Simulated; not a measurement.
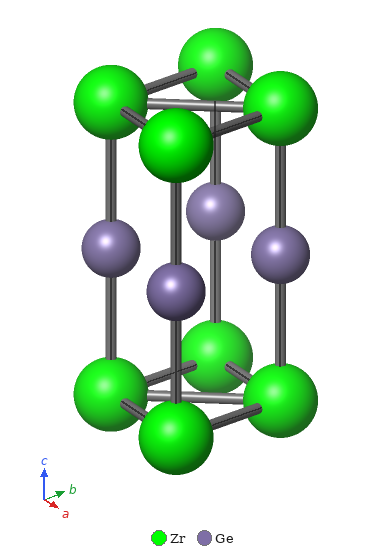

View slightly off an axis, drawn as a ball-and-stick model. The conventional unit cell is outlined; an atom on or near a face, edge or corner is repeated at each equivalent position. Cell: a = 3.08 Å, b = 3.08 Å, c = 5.47 Å, α = 90.00°, β = 90.00°, γ = 120.00°.

The model was built from a random cell made by a generator, so it need not be a real form of the compound. Earlier steps of the study may have refined or changed the cell and positions. It was the input of a calculation with the program.

Question: Explain the picture.

Answer: Composition: ZrGe. The structure has P6/mmm (No. 191) symmetry and a primitive hexagonal lattice. One cell contains 1 Zr, 1 Ge, 2 atoms in all. Around each Zr lie six Zr and two Ge (about 3.1 Å to Zr, 2.7 Å to Ge). Ge is surrounded by two Zr in a linear arrangement at about 2.7 Å. The bonds build a three-dimensional framework.

Calculation details: DFT PBE, scalar-relativistic, plane waves, PAW; cutoff 420 eV, a 24×24×10 sampling of the Brillouin zone, Gaussian smearing of 0.1 eV, no spin polarisation.

Question: How large a gap does the method give, if there is one?

Answer: A metal: bands cross the Fermi level.

Question: What net charge does each kind of atom have (Bader)?

Answer: Zr +0.45 e; Ge -0.45 e.

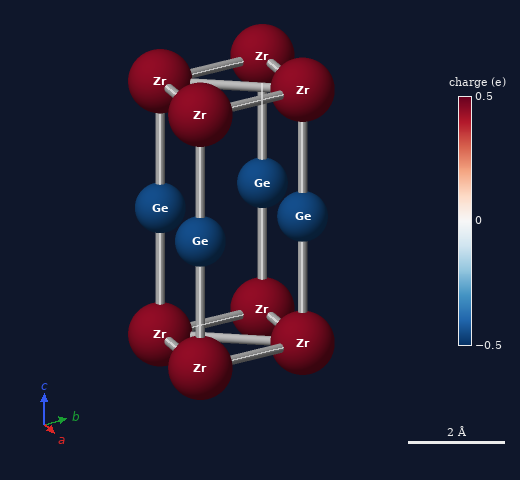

The atoms coloured by those charges. The run's cell of 2 atoms is drawn.

Question: Is this the optimised geometry for these settings?

Answer: Yes. All forces vanish to within 0.01 eV/Å. The pressure is 0.0 GPa, close to zero.

The PBE single point behind this (2 atoms in its input) took 36 s (wall time) on one thread of Intel Xeon at 2.7 GHz, with a peak memory of 0.63 GiB. Launch command: `dft run input.yaml --threads 1 --pin off --max-ram 2560MiB --backend cpu --events-out ev --progress --plain --runs-dir out`. The host was shared, and the program was a development build.
